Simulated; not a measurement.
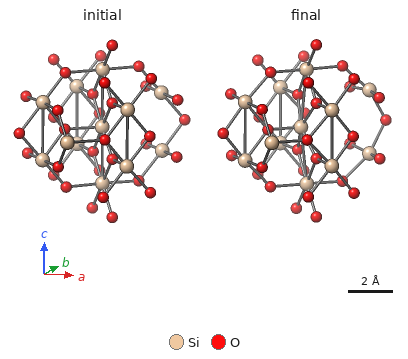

The structure of a defect cell of composition Si₂₃O₄₇ before (left) and after (right) a relaxation, at one scale.

Style: ball-and-stick. Shown: the atoms within 4.2 Å of the atom that moves most (axes of the cell of the calculation (origin shifted)), slightly off an axis.

The calculation used DFT, PBEsol, PAW, plane waves. (plane-wave cutoff 420 eV; k-point mesh 1 × 1 × 1; mesh shifted by (0.25, 0.25, 0.25); collinear spin; atoms relaxed in a fixed cell; force threshold 0.03 eV/Å; at most 80 steps)

**Summarise the run.**

The largest move is that of a Si atom, 0.25 Å along [−1 −1 0]. By element the largest moves are Si 0.25 Å, O 0.19 Å. The cell stays as it was. Near-neighbour distances that change, for instance: O–Si 1.866 → 1.649 Å, O–Si 1.842 → 1.643 Å, O–Si 1.824 → 1.636 Å, O–Si 1.842 → 1.678 Å. Among the angles between lasting bonds that change: Si–O–Si 100.0° → 93.3°, Si–O–Si 100.1° → 93.5°, Si–O–Si 129.8° → 133.3°. The energy falls by 5.167 eV per cell of the calculation in 8 geometry steps. Largest force component: 4.4 eV/Å at the start, 0.016 eV/Å at the end. The program noted that the starting moments weren't kept.

Limits of the set-up: the periodic images lie only 8.0 Å apart, so the values are limited by the cell's size.

The PBEsol relaxation behind this (70 atoms in its input) needed 9 s of wall time on one NVIDIA GB200 GPU, with 8 threads of Arm Neoverse V2. Command: `dft run in.yaml --threads 8 --pin off --max-ram 118750MiB --runs-dir r --events-out ev --progress --plain --backend cuda --devices 0, --max-vram 170GiB`. The host was shared with other jobs. The program was a development build.
